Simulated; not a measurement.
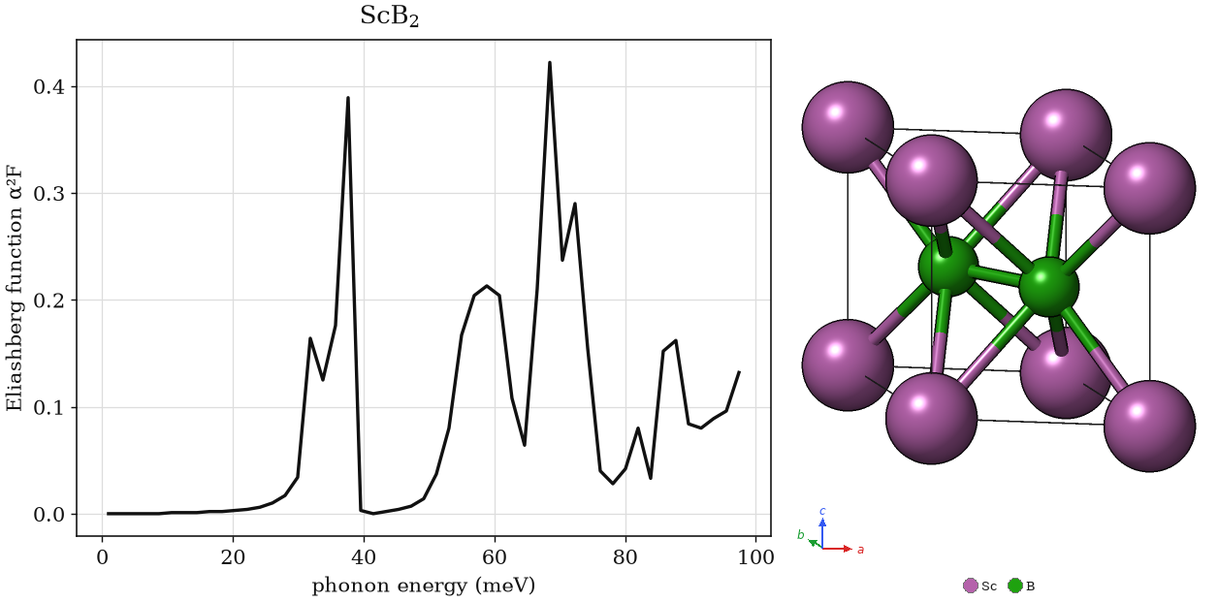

Figure. Eliashberg function α²F against phonon energy for ScB₂, space group P6/mmm (No. 191) (cell built by us, not taken from a database). The cell is drawn beside the plot.

The strongest peak lies near 68 meV, with others near 38, 59 and 72 meV; the spectrum ends near 98 meV.

Calculation: plane-wave density functional theory, PAW datasets, Methfessel-Paxton smearing 0.2 eV: Eliashberg function alpha2F from a displaced supercell, averaged over each step of the axis. Level: PBE, no spin polarisation.

```json
{"setting": "PAW set", "value": "soft_2"}
{"setting": "wave cutoff", "value": "420 eV"}
{"setting": "k mesh", "value": "12×12×10"}
{"setting": "supercell", "value": "(2, 2, 2)"}
{"setting": "fine mesh", "value": "24×24×20"}
```

Cell as given: a = 3.144 Å, b = 3.144 Å, c = 3.520 Å, α = 90.00°, β = 90.00°, γ = 120.00°; 3 atoms.

Note: not converged in the fine mesh; small supercell, couplings not converged in it.

Input file:
```
crystal:
  lattice:
    - [3.1437167449, 0.0, 0.0]
    - [-1.5718583725, 2.7225385634, 0.0]
    - [0.0, 0.0, 3.520283816]
  atoms:
    - { symbol: Sc, position: [0.0, 0.0, 0.0] }
    - { symbol: B, position: [0.3333333333, 0.6666666667, 0.5] }
    - { symbol: B, position: [0.6666666667, 0.3333333333, 0.5] }
basis:
  ecutwfc: 420
  ecutrho_ratio: 4
kpoints:
  mp_grid: { grid: [12, 12, 10] }
hamiltonian:
  xc: pbe
scf:
  occupations: { method: methfessel_paxton, width: 0.2 }
output: {}
phonons:
  supercell: [2, 2, 2]
  qpath:
    path:
      - [[0.0, 0.0, 0.0], [0.5, 0.0, 0.0], [0.33333333, 0.33333333, 0.0], [0.0, 0.0, 0.0], [0.0, 0.0, 0.5], [0.5, 0.0, 0.5], [0.33333333, 0.33333333, 0.5], [0.0, 0.0, 0.5]]
      - [[0.5, 0.0, 0.5], [0.5, 0.0, 0.0]]
      - [[0.33333333, 0.33333333, 0.5], [0.33333333, 0.33333333, 0.0]]
    npoints: 6
  electrical_resistivity: { mesh: [24, 24, 20], temperatures: [50, 100, 200, 300, 500] }
  superconductivity: { mesh: [24, 24, 20], eliashberg_equations: false }
```

Command:
```bash
dft run input.yaml --threads 8 --pin off --max-ram 15360MiB --backend cpu --events-out ev --progress --plain --runs-dir out
```

Run time: the PBE phonon run behind this took 87 s of wall time on 8 threads of Arm Neoverse V1, with a peak memory of 2.3 GiB. The host was shared with other jobs. The program was a development build.
